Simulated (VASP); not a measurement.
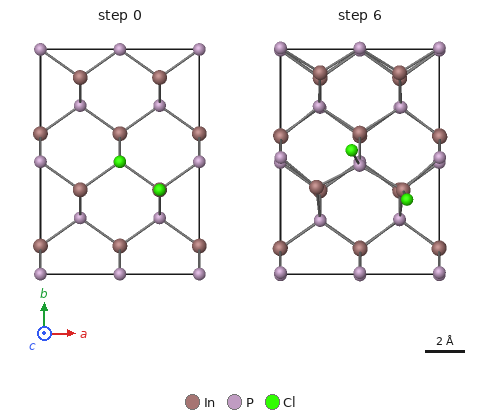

The structure of a slab of composition In10P10Cl before (left) and after (right) a relaxation, at one scale.

A ball-and-stick model of the cell of the calculation, outlined in the plane, without the vacuum (origin shifted), seen along the c axis.

The run lets the atoms move in a fixed cell. 8 atoms are held fixed.

Computed with Kohn-Sham DFT of a periodic cell, PBE with D3(BJ), VASP PAW PBE potentials, recommended in VASP 6.6.1.

Input
```
SYSTEM = In10P10Cl
PREC = Accurate
ENCUT = 400
EDIFF = 1E-7
ISMEAR = 0
SIGMA = 0.05
LREAL = Auto
LASPH = .True.
NELM = 100
ALGO = Normal
ISIF = 2
LWAVE = .False.
LCHARG = .False.
GGA = PE
IVDW = 12
IBRION = 2
NSW = 120
EDIFFG = -0.03
ISYM = 0
```

Launched with:
```bash
cat potpaw_PBE.64/In_d/POTCAR potpaw_PBE.64/P/POTCAR potpaw_PBE.64/Cl/POTCAR > POTCAR
mpirun -np 8 vasp_std > vasp.out
```

> Describe what moved and what it gained.

The run was cut off at its time limit before it had confirmed the relaxation, so the last structure need not be the relaxed one. After 6 geometry steps the energy has fallen by 3.512 eV per cell of the calculation. Largest force component: 2.2 eV/Å at the start, 1.4 eV/Å at the end. The largest move is that of a Cl atom, 0.74 Å within the plane. By element the largest moves are Cl 0.74 Å, In 0.41 Å, P 0.33 Å. The cell doesn't change. Some distances before and after: Cl–Cl 2.565 → 3.888 Å, In–P 2.541 → 2.665 Å, Cl–P 2.090 → 2.204 Å, Cl–In 2.440 → 2.356 Å. Bond angles that change, for instance: In–P–Cl 144.7° → 118.7°, P–In–P 109.5° → 131.2°, In–P–In 109.5° → 90.8°. It ran on 8 threads of Intel(R) Xeon(R) Platinum 8559C (Emerald Rapids) (shared host).

Timing: the PBE+D3(BJ) relaxation behind this (42 atoms in its input) was stopped at its time limit after 71 min of wall time on 8 MPI ranks of Intel Xeon Platinum 8559C (Emerald Rapids). The machine was shared, so the time is rough.
